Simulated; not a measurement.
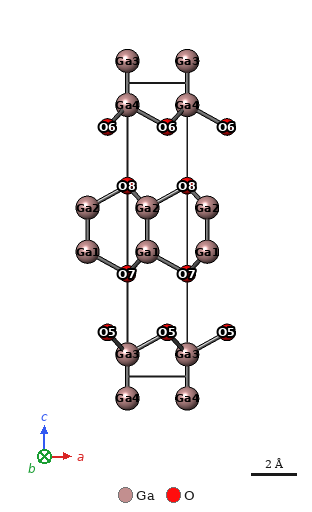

A crystal of GaO (a generated structure, set up in P-6m2) (coarse preliminary run), before the relaxation. The picture is a ball-and-stick view of the cell of the calculation, seen along the b axis.

Computed with DFT PBE, scalar-relativistic, plane waves, PAW.

Input
```yaml
crystal:
  lattice:
    - [3.0748270013, 0.0, 0.0]
    - [-1.5374135007, 2.6628782954, 0.0]
    - [0.0, 0.0, 13.077261157]
  atoms:
    - { symbol: Ga, position: [0.3333333333, 0.6666666667, 0.425] }
    - { symbol: Ga, position: [0.3333333333, 0.6666666667, 0.575] }
    - { symbol: Ga, position: [0.0, 0.0, 0.075] }
    - { symbol: Ga, position: [0.0, 0.0, 0.925] }
    - { symbol: O, position: [0.6666666667, 0.3333333333, 0.15] }
    - { symbol: O, position: [0.6666666667, 0.3333333333, 0.85] }
    - { symbol: O, position: [0.0, 0.0, 0.35] }
    - { symbol: O, position: [0.0, 0.0, 0.65] }
basis:
  ecutwfc: 420
kpoints:
  mp_grid: { grid: [6, 6, 2] }
hamiltonian:
  xc: pbe
scf:
  occupations: { method: gaussian, width: 0.1 }
output:
  forces: true
  stress: true
  eigenvalues: true
relax:
  adjacent_minimum: "off"
  f_tol: 0.05
  max_steps: 80
  cell: { stress_tol: 0.5 }
```

Run as
```bash
dft run input.yaml --threads 2 --pin off --max-ram 6144MiB --backend cpu --events-out ev --progress --plain --runs-dir out
```

Q: Predict the outcome.

A: After 6 accepted moves (8 points after the start) the energy has fallen by 4.632 eV per cell of the calculation. The largest force component goes from 11 to 0.022 eV/Å. The pressure goes from 8.71 to −0.06 GPa. At 2 points the geometry stayed and the basis and grid were re-selected for the new cell (energy shift of 36.0 meV per cell of the calculation at most each time). The largest moves relative to the cell, 0.20 Å, are those of Ga1, Ga2, Ga3 and Ga4. Ga1 goes along −c. By element the largest moves are Ga 0.20 Å, O 0.13 Å. The volume changes by +9.7 %, with a = b 3.075 → 3.105 Å (+1.0 %), c 13.077 → 14.071 Å (+7.6 %). Near-neighbour distances that change, for instance: Ga1–Ga2 1.962 → 2.507 Å, Ga1–O7 2.028 → 1.935 Å. Bond angles that change, for instance: Ga4–O6–Ga4 98.6° → 106.7°, O6–Ga4–O6 98.6° → 106.7°, Ga3–Ga4–O6 118.9° → 112.1°. The space group stays P-6m2 (No. 187).

Final geometry:

```
CELL_PARAMETERS angstrom
3.10461 0.00000 0.00000
-1.55230 2.68867 0.00000
0.00000 0.00000 14.07142
ATOMIC_POSITIONS crystal
Ga 0.33333 0.66667 0.41093
Ga 0.33333 0.66667 0.58907
Ga 0.00000 0.00000 0.08906
Ga 0.00000 0.00000 0.91094
O 0.66667 0.33333 0.14080
O 0.66667 0.33333 0.85920
O 0.00000 0.00000 0.35916
O 0.00000 0.00000 0.64084
```

The end point in the same view:

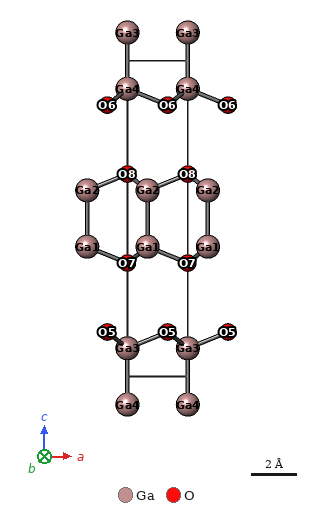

Limits of the set-up: without a dispersion correction the spacing of layers or molecules that only dispersion holds together is unreliable.

Cost: a run of the PBE cell relaxation behind this (8 atoms in its input) needed 17 s on 2 threads of Intel Xeon 6975P-C (Granite Rapids), with a peak memory of 0.41 GiB. The host was shared, so the time is rough. The program was a development build.
